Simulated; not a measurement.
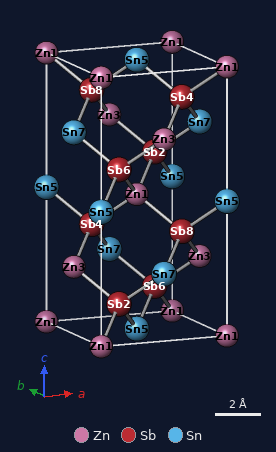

Starting structure of crystalline ZnSnSb2 (a generated structure, set up in I-42d). The picture is a ball-and-stick view of the conventional cell (2 times the calculation's cell), seen slightly off an axis. Lengths and directions refer to the drawn axes.

Computed with DFT, PBE, plane waves, PAW.

Input
```yaml
crystal:
  lattice:
    - [-3.0864568041, 3.0864568041, 6.1729136081]
    - [3.0864568041, -3.0864568041, 6.1729136081]
    - [3.0864568041, 3.0864568041, -6.1729136081]
  atoms:
    - { symbol: Zn, position: [0.0, 0.0, 0.0] }
    - { symbol: Sb, position: [0.375, 0.375, 0.5] }
    - { symbol: Zn, position: [0.75, 0.25, 0.5] }
    - { symbol: Sb, position: [0.125, 0.625, 0.0] }
    - { symbol: Sn, position: [0.5, 0.5, 0.0] }
    - { symbol: Sb, position: [0.875, 0.875, 0.5] }
    - { symbol: Sn, position: [0.25, 0.75, 0.5] }
    - { symbol: Sb, position: [0.625, 0.125, 0.0] }
kpoints:
  mp_grid: { grid: [6, 6, 6] }
hamiltonian:
  xc: pbe
scf:
  occupations: { method: fermi_dirac, width: 0.02 }
relax:
  f_tol: 0.005
  cell: {}
```

Question: What does the optimiser find from here?

Answer: Over 4 accepted moves (5 points after the start) the energy falls by 128 meV per atom. The largest force component goes from 1.7 to 0.00051 eV/Å. The pressure goes from 7.16 to −0.01 GPa. The SCF was repeated once at an unchanged geometry on a basis and grid sized afresh for the cell, which shifted the energy by 0.7 meV per atom at most. The largest moves relative to the cell, 0.17 Å, are those of Sb2, Sb4, Sb6 and Sb8. Sb6 goes along +a. Zn and Sn stay in place. Cell: a = b 6.173 → 6.385 Å (+3.4 %), c 12.346 → 12.835 Å (+4.0 %). Volume +11.2 %. Among the contacts that change: Sb2–Sn5 2.673 → 2.869 Å. Bond angles that change, for instance: Zn1–Sb6–Zn3 109.5° → 115.4°, Sn5–Sb6–Sn7 109.5° → 104.2°, Sb2–Zn1–Sb6 109.5° → 106.4°. The space group stays I-42d (No. 122).

Step by step:

```
step  E − E(0), meV/atom  largest force component, eV/Å  pressure, GPa  volume, Å³/atom                      note
   0                0.00                         1.7174           7.16           29.402                          
   1             -125.00                         0.2387           0.20           32.466                          
   2             -127.22                         0.0092          -0.18           32.854                          
   3             -127.35                         0.0082           0.09           32.643                          
   4             -127.35                         0.0005           0.00           32.708                          
   5             -128.09                         0.0005          -0.01           32.708  same geometry, new basis
```

The structure at the end:

```xyz
8
Lattice="-3.1927 3.1927 6.4174 3.1927 -3.1927 6.4174 3.1927 3.1927 -6.4174" Properties=species:S:1:pos:R:3 pbc="T T T"
Zn    0.0000    0.0000    0.0000
Sb    1.4296    1.5964    1.6043
Zn    0.0000    3.1927    3.2087
Sb    4.7891    1.4296   -1.6043
Sn    0.0000    0.0000    6.4174
Sb    1.7632    1.5964    8.0217
Sn    3.1927    0.0000    3.2087
Sb   -1.5964    1.7632    4.8130
```

After the run, drawn alike:

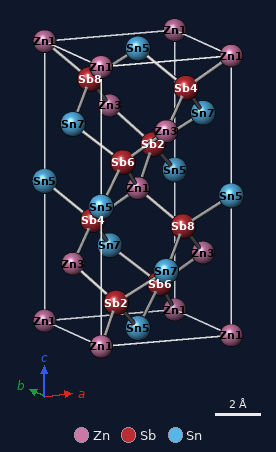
